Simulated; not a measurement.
System: SnPbO3.

The calculation's input:

```
crystal:
  lattice:
    - [4.0144267929, 0.0, 0.0]
    - [0.0, 4.0144267929, 0.0]
    - [0.0, 0.0, 4.0144267929]
  atoms:
    - { symbol: Pb, position: [0.0, 0.0, 0.0] }
    - { symbol: Sn, position: [0.5, 0.5, 0.5] }
    - { symbol: O, position: [0.5, 0.5, 0.0] }
    - { symbol: O, position: [0.5, 0.0, 0.5] }
    - { symbol: O, position: [0.0, 0.5, 0.5] }
kpoints:
  mp_grid: { grid: [6, 6, 6] }
  band_path:
    path:
      - [0.0, 0.0, 0.0]
      - [0.0, 0.5, 0.0]
      - [0.5, 0.5, 0.0]
      - [0.5, 0.5, 0.5]
      - [0.0, 0.5, 0.5]
    npoints: 1
hamiltonian:
  xc: pbe
scf:
  occupations: { method: fermi_dirac, width: 0.02 }
  n_extra_bands: 5
output:
  forces: true
  stress: true
  eigenvalues: true
  write_density: true
  write_potential: true
  elf: true
  volumetric_format: npy
```

Launched as:

```sh
dft run input.yaml --threads 4 --pin off --max-ram 4608MiB --backend cpu --events-out ev --progress --plain --runs-dir out
```

Below, planes, directions and counts refer to the conventional cell (a = 4.01 Å, b = 4.01 Å, c = 4.01 Å, α = 90.00°, β = 90.00°, γ = 90.00°).

Space group Pm-3m; started from the cubic perovskite prototype, which need not be the ambient phase; changed on purpose from its base cell (hydrostatic strain -1.5%); computed pressure about 14 GPa in this cell.

The calculation used DFT, PBE, plane waves, PAW.

Q: What will maps of the valence pseudo-density and electron localisation function show?

A: Sn–O (2.01 Å): ρ at the midpoint is about 0.73 e/Å³; the ELF peaks at about 0.80 in the valence shell of O, 0.6 Å from its nucleus, and is about 0.25 at the midpoint: no localised pair shows between them.
Pb–O (2.84 Å): ρ at the midpoint is about 0.17 e/Å³; the ELF is about 0.10 at the midpoint: no shared electron pair shows on this line.

Q: Metal or insulator at this level of theory?

A: It is gapped, with a Kohn–Sham gap of 2.1 eV at the computed k-points, an upper bound to the gap of this method.

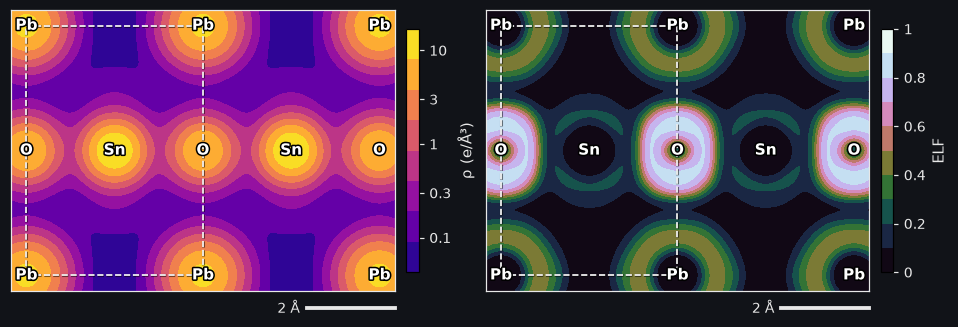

Computed valence pseudo-density and electron localisation function on the (011̄) plane of the conventional cell, in this order. 

The density is the valence pseudo-density of a PAW calculation; it isn't the true density close to the nuclei.

The PBE single point behind this (5 atoms in its input) took 1.1 s (wall time) on 4 threads of Arm Neoverse V1, with a peak memory of 0.38 GiB. The host was shared with other jobs. The program was a development build.
